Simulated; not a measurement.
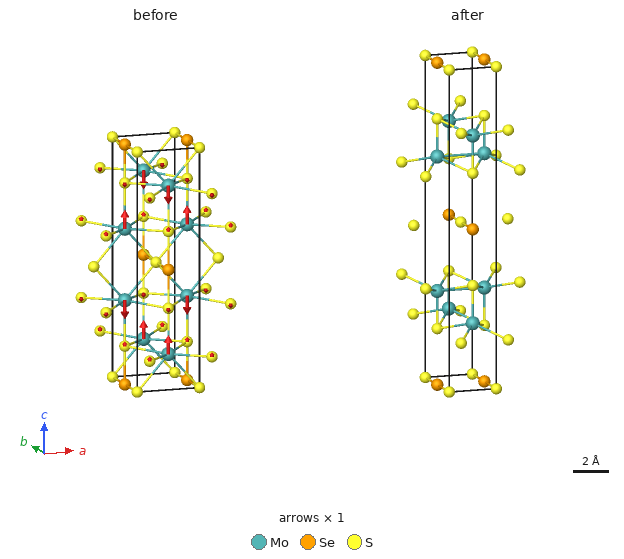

The structure of a crystal of Mo2SeS3 (built on the Ca2CuO3-71 type type) before (left) and after (right) a relaxation, at one scale. The red arrows give the displacements (the part carried along by the change of the cell is left out), at their true length.

The picture is a ball-and-stick view of the conventional cell (2 times the calculation's cell), seen slightly off an axis. Lengths and directions refer to the drawn axes.

Theory: DFT, PBEsol, plane waves, PAW.

Input
```yaml
crystal:
  lattice:
    - [-1.89098373, 2.20071564, 7.04999882]
    - [1.89098373, -2.20071564, 7.04999882]
    - [1.89098373, 2.20071564, -7.04999882]
  atoms:
    - { symbol: Mo, position: [0.85083158, 0.35083158, 0.5] }
    - { symbol: Mo, position: [0.14916842, 0.64916842, 0.5] }
    - { symbol: Se, position: [0.5, 0.0, 0.5] }
    - { symbol: S, position: [0.0, 0.0, 0.0] }
    - { symbol: S, position: [0.34002526, 0.84002526, 0.5] }
    - { symbol: S, position: [0.65997474, 0.15997474, 0.5] }
kpoints:
  mp_grid: { grid: [8, 8, 8] }
hamiltonian:
  xc: pbesol
scf:
  occupations: { method: fermi_dirac, width: 0.03 }
relax:
  f_tol: 0.01
  cell: {}
  max_steps: 120
```

Command:
```bash
dft run input.yaml --threads 2 --pin off --max-ram 2211MiB --backend cpu --events-out ev --progress --plain --runs-dir out
```

> Summarise the run.

The largest moves relative to the cell, 1.12 Å, are those of Mo1 and Mo2. Mo2 goes along +c. By element the largest moves are Mo 1.12 Å, S 0.27 Å. Se stays in place. The drawn cell changes as follows: a 3.782 → 2.858 Å (−24.4 %), b 4.401 → 4.254 Å (−3.3 %), c 14.100 → 18.920 Å (+34.2 %); the volume changes by −2.0 %. Some distances before and after: Mo1–S4 2.828 → 4.197 Å, Mo1–Mo2 4.063 → 3.003 Å, Se3–S5 2.256 → 3.296 Å, Se3–Se3 3.782 → 2.858 Å. Near contacts open, among them: Mo1–S4 (2.83 → 4.20 Å), Mo2–S4 (2.83 → 4.20 Å), Se3–S5 (2.26 → 3.30 Å), Se3–S6 (2.26 → 3.30 Å). Among the angles between lasting bonds that change: S5–Mo1–S5 174.0° → 151.5°, Mo1–S5–Mo1 174.0° → 151.5°, Mo1–S5–Mo2 93.0° → 75.8°. The space group stays Immm (No. 71). The energy falls by 1001 meV per atom in 18 accepted moves (20 points after the start). The largest force component goes from 2.9 to 0.0031 eV/Å. Pressure: −10.05 GPa at the start and 0.02 GPa at the end. The SCF was repeated twice at an unchanged geometry on a basis and grid sized afresh for the cell, which shifted the energy by 12.1 meV per atom at most. Cost: 4.2 min on 2 threads of Arm Neoverse V1, with other jobs on the host, peak memory 0.64 GiB.
